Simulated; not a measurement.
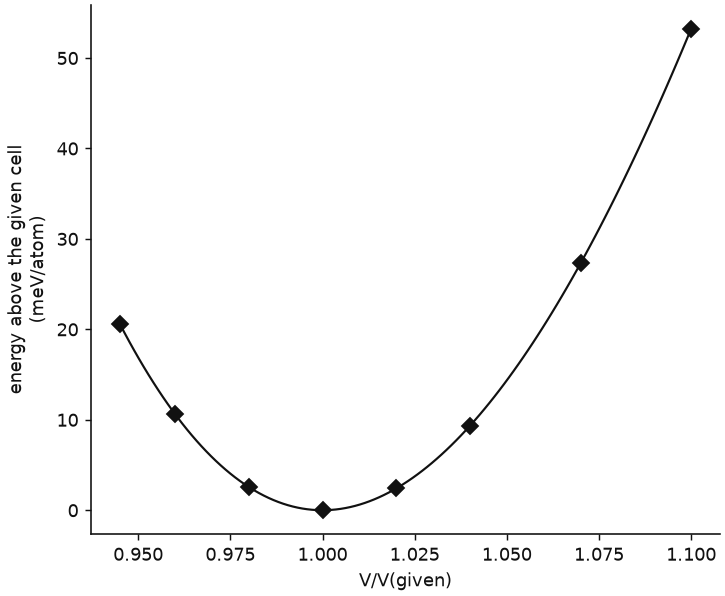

The plot gives the computed energy above the given cell against V/V(given) for YB₂, space group P6/mmm (No. 191) (cell built by us, not taken from a database).

Structure:
```xyz
3
Lattice="3.2955 0.0000 0.0000 -1.6478 2.8540 0.0000 0.0000 0.0000 3.8583" Properties=species:S:1:pos:R:3 pbc="T T T"
Y     0.0000    0.0000    0.0000
B     0.0000    1.9027    1.9292
B     1.6478    0.9513    1.9292
```

Computed with an electronic-structure code: plane-wave density functional theory, PAW datasets, Gaussian smearing 0.05 eV: equation of state, the given cell scaled in volume with shape and atoms relaxed at each volume; third-order Birch-Murnaghan fit. Level: PBE, no spin polarisation.

| setting | value |
| --- | --- |
| PAW set | soft_2 |
| wave cutoff | 420 eV |
| k mesh | 12×12×10 |
| symmetry use | detected |

V(given) is 12.10 Å³/atom.

From this curve and the settings, what does the calculation give for the pressure at the same points?

The pressure falls from 10.4 GPa at V/V(given) 0.945 to −13.0 GPa at 1.100, and changes sign near 1.000.

```
V/V(given)  pressure (GPa)
     0.945            10.4
     0.960             7.3
     0.980             3.5
     1.000             0.0
     1.020            -3.1
     1.040            -6.0
     1.070            -9.8
     1.100           -13.0
```

Wall times with 3 atoms in the input, where recorded: PBE fixed-volume relaxation (7 runs), 3.8 to 5.7 s each; PBE single point, 16 s. They ran on 2 threads of Arm Neoverse V1. Launch command: `dft run input.yaml --threads 2 --pin off --max-ram 2662MiB --backend cpu --events-out ev --progress --plain --runs-dir out`. This isn't a like-for-like benchmark. The hosts were shared with other jobs. The program was a development build.
